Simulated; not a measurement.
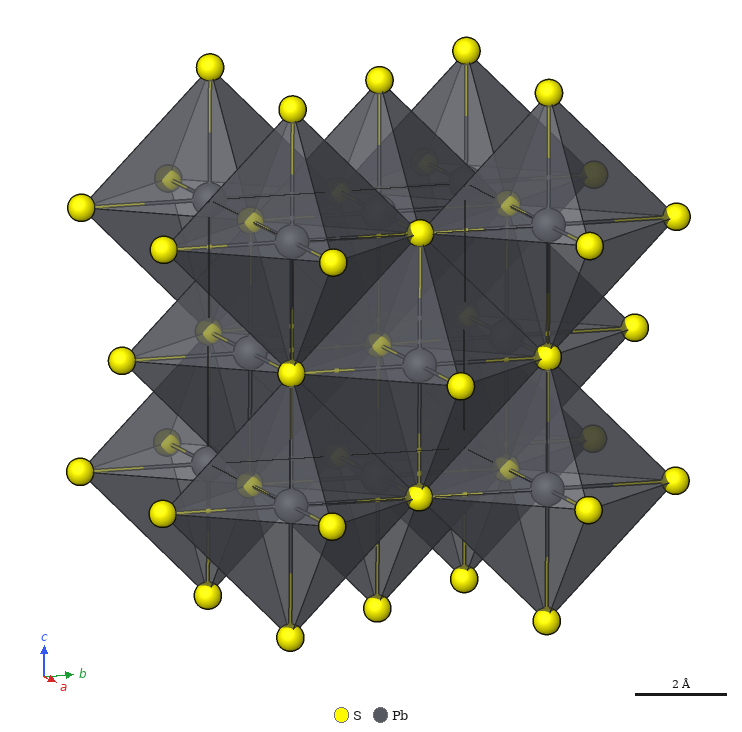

Structure drawing (polyhedral), viewed slightly off an axis. The frame is the drawn cell (a repeat of the simulation cell); atoms at its boundary are shown with their periodic copies. Some neighbours outside the box are added.

PbS, a = 5.955 Å, b = 5.955 Å, c = 5.955 Å, α = 89.23°, β = 89.23°, γ = 89.23°. Strictly the space group is R-3m (No. 166, within 0.01 Å). It is a distorted form of a face-centred cubic structure, space group Fm-3m (No. 225) within 0.25 Å: rock salt (NaCl type). The initial geometry was a structure type filled with these elements by a generator (whether the compound takes this form wasn't checked). The cell was then strained or its atoms displaced on purpose. It went into a calculation with the program.

This one geometry was computed with an electronic-structure code (DFT, plane waves, PAW) at three levels of theory: r2SCAN, PBE and HSE06. It was relaxed with r2SCAN and then strained.

How does the band gap change with the level of theory?

Answer. PBE: a gap of 0.28 eV, indirect; r2SCAN: a gap of 0.53 eV, indirect; HSE06: a gap of 0.70 eV, indirect.

Collect the results in a table.

Answer.
| level | cutoff (eV) | k-mesh of the run's cell | gap (eV) | pressure (GPa) |
| --- | --- | --- | --- | --- |
| r2SCAN | 500 | 8×8×8 | 0.53 | 0.6 |
| PBE | 420 | 8×8×8 | 0.28 | 1.5 |
| HSE06 | 420 | 6×6×6 | 0.70 | 0.4 |

Gaps are taken on the k-mesh, the band path or extra points of each run.

Wall time of the runs with 2 atoms in the input: PBE single point, 1.5 s on 2 threads; r2SCAN single point, 3 s on 2 threads; HSE06 single point, 32 s on one NVIDIA H100 GPU, with 2 threads. They ran on 2 threads of AMD EPYC 7R13 (Zen 3), plus one NVIDIA H100 GPU for one of the runs. Each time covers all that its run computed. The hosts were shared, and the program was a development build.
